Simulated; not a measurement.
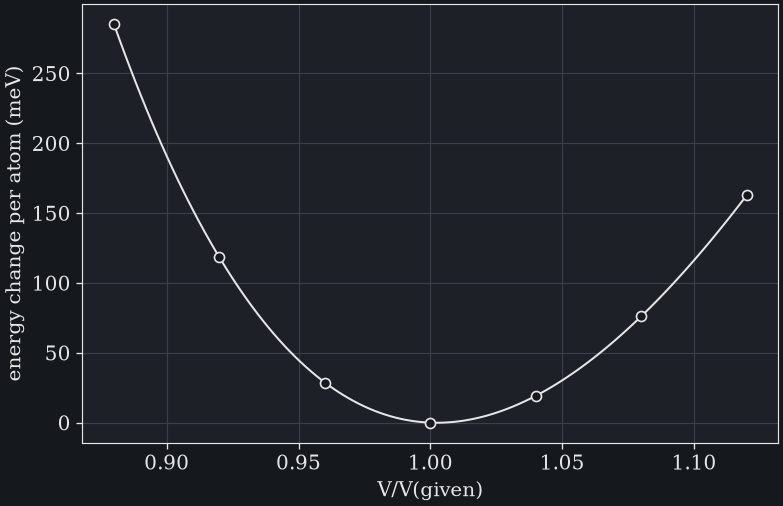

The plot gives the computed energy change per atom against V/V(given) for Ir, space group Im-3m (No. 229).

Starting cell:
```yaml
crystal:
  lattice:
    - [-1.54668, 1.54668, 1.54668]
    - [1.54668, -1.54668, 1.54668]
    - [1.54668, 1.54668, -1.54668]
  atoms:
    - { symbol: Ir, position: [0.00000, 0.00000, 0.00000] }
```

Computed with an electronic-structure code: plane-wave DFT, scalar-relativistic PAW made under PBE with cores redone for the functional, no dispersion; the given relaxed cell is scaled uniformly, energy at zero smearing counts from the unscaled cell, pressure at the given Fermi-Dirac smearing is positive in compression. Level: r2SCAN, spin-polarised. The state reached is ferromagnetic.

| setting | value |
| --- | --- |
| wave cutoff | 500 eV |
| smearing width | 0.05 eV |
| k mesh | 23×23×23 |

V(given) is 14.80 Å³/atom.

From this curve and the settings, what does the calculation give for the pressure and largest site moment at the same points?

The pressure falls from 57.39 GPa at V/V(given) 0.88 to −26.70 GPa at 1.12, and changes sign near 1.00. The largest site moment rises from 0.58 μB at V/V(given) 0.88 to 0.95 μB at 1.12.

```csv
V/V(given),pressure (GPa),largest site moment (μB)
0.88,57.39,0.58
0.92,33.90,0.66
0.96,15.35,0.73
1.00,0.75,0.79
1.04,-10.74,0.85
1.08,-19.74,0.90
1.12,-26.70,0.95
```

Time and hardware: 7 timed runs behind this (r2SCAN equation of state) took 6.5 to 12 s of wall time each (median 8.8 s), on 2 threads of Intel Xeon Platinum 8259CL (Skylake/Cascade Lake). Launch command: `dft run input.yaml --threads 2 --pin off --max-ram 6144MiB --backend cpu --events-out ev --progress --plain --runs-dir out`. The hosts were shared, and the program was a development build.
